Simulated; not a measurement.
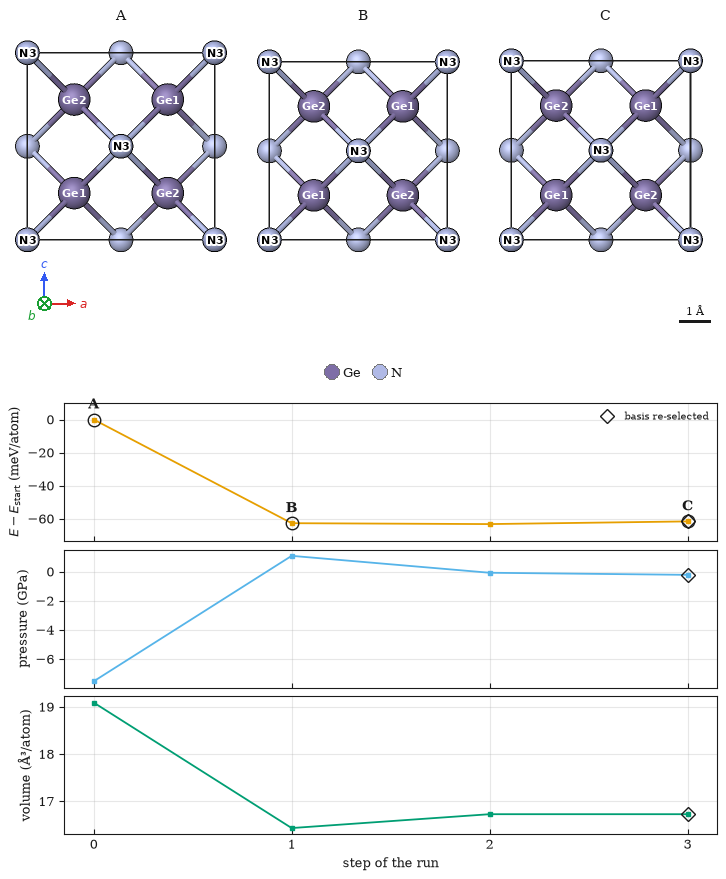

Frames of a relaxation of a crystal of Ge₂N (a generated structure, set up in Fm-3m) (coarse preliminary run), marked on the history of the run. A ball-and-stick model of the conventional cell (4 times the calculation's cell), seen along the b axis. Lengths and directions refer to the drawn axes.

These are results of DFT PBE, scalar-relativistic, plane waves, PAW, not measurements. Set-up: plane-wave cutoff 420 eV; k-point mesh 6 × 6 × 6; occupations gaussian; smearing width 0.1 eV; no spin polarisation; cell and atoms relaxed; force threshold 0.04 eV/Å; at most 70 steps.

What happens along the run?

Answer. The energy falls by 61.6 meV per atom in 2 accepted moves (3 points after the start). All forces vanish by symmetry, so only the cell relaxes. Pressure: −7.52 GPa at the start and −0.22 GPa at the end. At 1 point the geometry stayed and the basis and grid were re-selected for the new cell (energy shift of 1.6 meV per atom at most each time). No atom moves by more than 0.005 Å relative to the cell. The drawn cell changes as follows: a = b = c 6.119 → 5.855 Å (−4.3 %); the volume changes by −12.4 %. Among the contacts that change: Ge1–N3 2.650 → 2.535 Å. The space group stays Fm-3m (No. 225). Energy changes below include the shifts from bases selected anew. From step 0 to 1: volume −13.9 %, energy −62.7 meV per atom. From step 1 to 3: volume +1.8 %, energy +1.1 meV per atom.

```json
{"step": "0", "E − E(0), meV/atom": "0.00", "pressure, GPa": "-7.52", "volume, Å³/atom": "19.090", "note": ""}
{"step": "1", "E − E(0), meV/atom": "-62.69", "pressure, GPa": "1.09", "volume, Å³/atom": "16.432", "note": ""}
{"step": "2", "E − E(0), meV/atom": "-63.23", "pressure, GPa": "-0.07", "volume, Å³/atom": "16.726", "note": ""}
{"step": "3", "E − E(0), meV/atom": "-61.60", "pressure, GPa": "-0.22", "volume, Å³/atom": "16.726", "note": "same geometry, new basis"}
```

The PBE cell relaxation behind this (3 atoms in its input) needed 8.8 s (wall time) on one thread of Intel Xeon at 2.5 GHz (Skylake/Cascade Lake), with a peak memory of 0.34 GiB. Command: `dft run input.yaml --threads 1 --pin off --max-ram 2560MiB --backend cpu --events-out ev --progress --plain --runs-dir out`. The host was shared with other jobs. The program was a development build.
